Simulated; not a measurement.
System: SiGe.

Input file:

```
crystal:
  lattice:
    - [4.2538882566, 0.0, 0.0]
    - [0.0, 4.2538882566, 0.0]
    - [0.0, 0.0, 5.3606873516]
  atoms:
    - { symbol: Si, position: [0.5, 0.5, 0.2181648784] }
    - { symbol: Si, position: [0.5, 0.5, 0.7818351216] }
    - { symbol: Ge, position: [0.5, 0.0, 0.5] }
    - { symbol: Ge, position: [0.0, 0.5, 0.5] }
basis:
  ecutwfc: 420
kpoints:
  mp_grid: { grid: [10, 10, 10] }
  band_path:
    path:
      - [[0.0, 0.0, 0.0], [0.0, 0.5, 0.0], [0.5, 0.5, 0.0], [0.0, 0.0, 0.0], [0.0, 0.0, 0.5], [0.0, 0.5, 0.5], [0.5, 0.5, 0.5], [0.0, 0.0, 0.5]]
      - [[0.0, 0.5, 0.0], [0.0, 0.5, 0.5]]
      - [[0.5, 0.5, 0.0], [0.5, 0.5, 0.5]]
    npoints: 14
hamiltonian:
  xc: pbe
scf:
  occupations: { method: gaussian, width: 0.1 }
  n_extra_bands: 10
output:
  forces: true
  stress: true
  eigenvalues: true
  populations: true
  dos: { projected: true, de: 0.02, nscf_kmesh: { grid: [12, 12, 12] } }
  bader: true
  write_density: true
  write_potential: true
  elf: true
  volumetric_format: npy
```

Command:

```sh
dft run input.yaml --threads 1 --pin off --max-ram 2560MiB --backend cpu --events-out ev --progress --plain --runs-dir out
```

Below, planes, directions and counts refer to the conventional cell (a = 4.25 Å, b = 4.25 Å, c = 5.36 Å, α = 90.00°, β = 90.00°, γ = 90.00°).

Space group P4/mmm; a structure generated by program, which may or may not match a known phase.

Computed with DFT PBE, scalar-relativistic, plane waves, PAW.

**What will maps of the valence pseudo-density and electron localisation function show?**

Si–Si (2.34 Å): the density is about 0.56 e/Å³ at the midpoint; the ELF peaks at about 0.95 between the atoms.
Si–Ge (2.61 Å): ρ is about 0.36 e/Å³ halfway; the ELF peaks at about 0.80 in the valence shell of Si, 0.9 Å from its nucleus, and is about 0.65 at the midpoint.
Bader's partition of the density gives Si 0.00 and Ge 0.00 e.

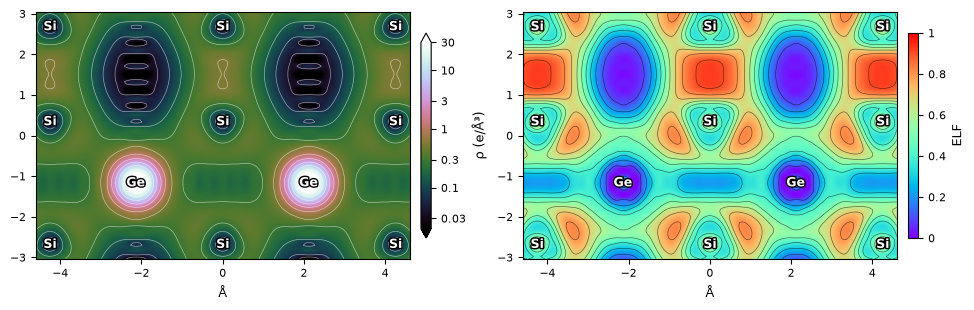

Computed valence pseudo-density and electron localisation function on the (100) plane of the conventional cell, in this order. 

Core electrons are frozen (PAW), and the valence fields are smoothed inside the atomic spheres.

Run time: a run of the PBE single point behind this (4 atoms in its input) took 82 s (wall time) on one thread of Arm Neoverse V1, with a peak memory of 0.59 GiB. The host was shared with other jobs. The program was a development build.
